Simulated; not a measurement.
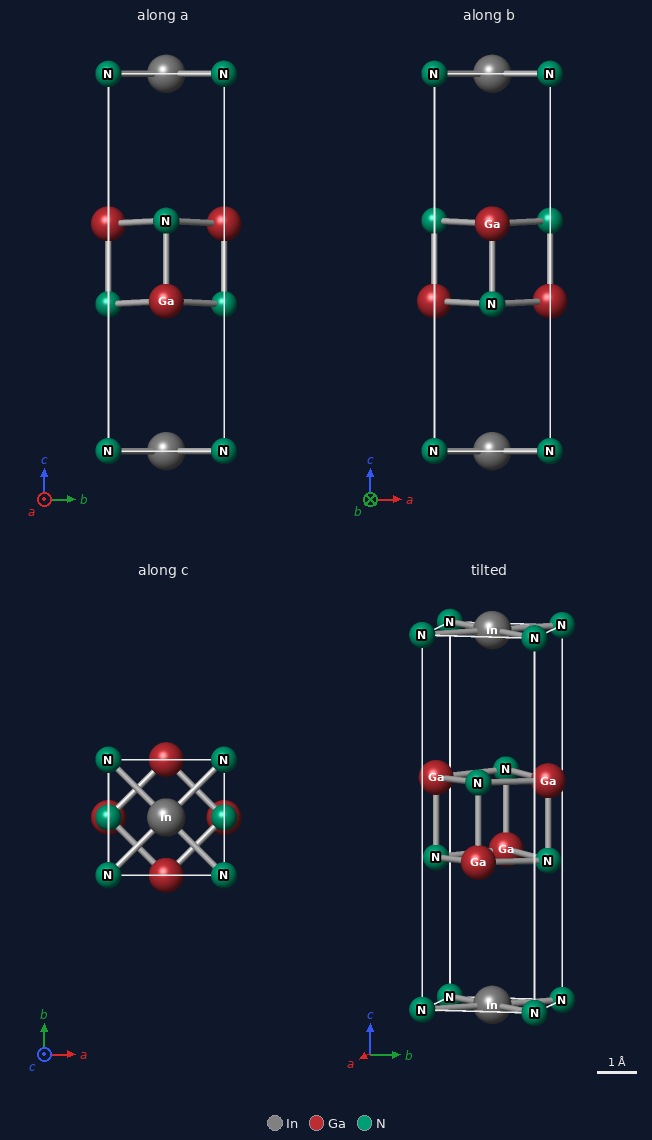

A ball-and-stick rendering, viewed along the a axis, along the b axis, along the c axis and slightly off an axis. The lines enclose the conventional unit cell; boundary atoms appear with their images.

Lattice parameters: a = 3.0139 Å, b = 3.0139 Å, c = 9.8367 Å, α = 90.000°, β = 90.000°, γ = 90.000°.

From the views, write a CIF with its space group and independent sites, with free fractional coordinates to two decimals.

Answer.
```cif
data_structure
_symmetry_space_group_name_H-M 'P -4 m 2'
_symmetry_Int_Tables_number 115
_cell_length_a 3.0139
_cell_length_b 3.0139
_cell_length_c 9.8367
_cell_angle_alpha 90.000
_cell_angle_beta 90.000
_cell_angle_gamma 90.000
_cell_volume 89.35
loop_
_atom_site_label
_atom_site_type_symbol
_atom_site_symmetry_multiplicity
_atom_site_Wyckoff_symbol
_atom_site_fract_x
_atom_site_fract_y
_atom_site_fract_z
_atom_site_occupancy
In1 In 1 b 0.50 0.50 0.00 1
Ga1 Ga 2 g 0.50 0.00 0.60 1
N1 N 2 g 0.50 0.00 0.39 1
N2 N 1 a 0.00 0.00 0.00 1
```

The model was built from a structure type filled with these elements by a generator (whether the compound takes this form wasn't checked). The structure drawn was relaxed with the program, DFT PBE, scalar-relativistic, plane waves, PAW.

Time and hardware: a run of the PBE cell relaxation behind this (6 atoms in its input) took 3.5 min of wall time on one thread of AMD EPYC 7R43 (Zen 3), with a peak memory of 0.54 GiB. The command was `dft run input.yaml --threads 1 --pin off --max-ram 2560MiB --backend cpu --events-out ev --progress --plain --runs-dir out`. The host was shared, so the time is rough. The program was a development build.
